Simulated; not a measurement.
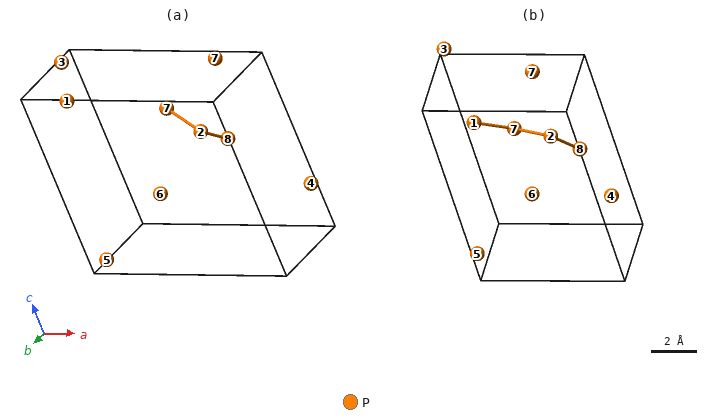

The structure of crystalline P (a generated structure, set up in P1) (coarse preliminary run) before (left) and after (right) a relaxation, at one scale.

Style: ball-and-stick. Shown: the cell of the calculation, from a free direction.

Level of theory: DFT PBE, scalar-relativistic, plane waves, PAW. Set-up: plane-wave cutoff 420 eV; k-point mesh 2 × 2 × 2; occupations gaussian; smearing width 0.1 eV; no spin polarisation; cell and atoms relaxed; force threshold 0.025 eV/Å; at most 60 steps.

Summarise the run.

The run was cut off at its time limit before the relaxation converged, so the last structure is only a point on the way. The energy falls by 498 meV per atom in 36 accepted moves (41 points after the start). Largest force component: 7.8 eV/Å at the start, 0.49 eV/Å at the end. The pressure goes from 1.23 to −0.33 GPa. The line search rejected the trial steps at points 5, 8, 20, 31, 33 of the run, counted from 0. P4 moves most relative to the cell: 1.40 Å along [−2 3 −1]. Cell: a 8.561 → 6.423 Å (−25.0 %), b 8.582 → 8.392 Å (−2.2 %), c 8.588 → 8.366 Å (−2.6 %), α 109.4° → 121.8°, β 112.4° → 109.7°, γ 107.2° → 91.4°. Volume −27.5 %. Among the contacts that change: P1–P7 4.441 → 2.234 Å, P3–P4 3.341 → 2.228 Å, P5–P6 3.266 → 2.275 Å, P3–P7 2.347 → 3.071 Å. New near contacts form: P1–P7 (4.44 → 2.23 Å), P3–P4 (3.34 → 2.23 Å), P5–P6 (3.27 → 2.28 Å). Near contacts open: P3–P7 (2.35 → 3.07 Å). Bond angles that change, for instance: P1–P6–P3 85.0° → 94.0°, P1–P8–P2 96.8° → 88.7°, P6–P3–P8 91.4° → 83.6°. The space group stays P1 (No. 1).

The PBE cell relaxation behind this (8 atoms in its input) was stopped at its time limit after 4.8 min of wall time on one thread of Intel Xeon Platinum 8375C (Ice Lake), with a peak memory of 0.64 GiB. The command was `dft run input.yaml --threads 1 --pin off --max-ram 2048MiB --backend cpu --events-out ev --progress --plain --runs-dir out`. The host was shared, and the program was a development build.
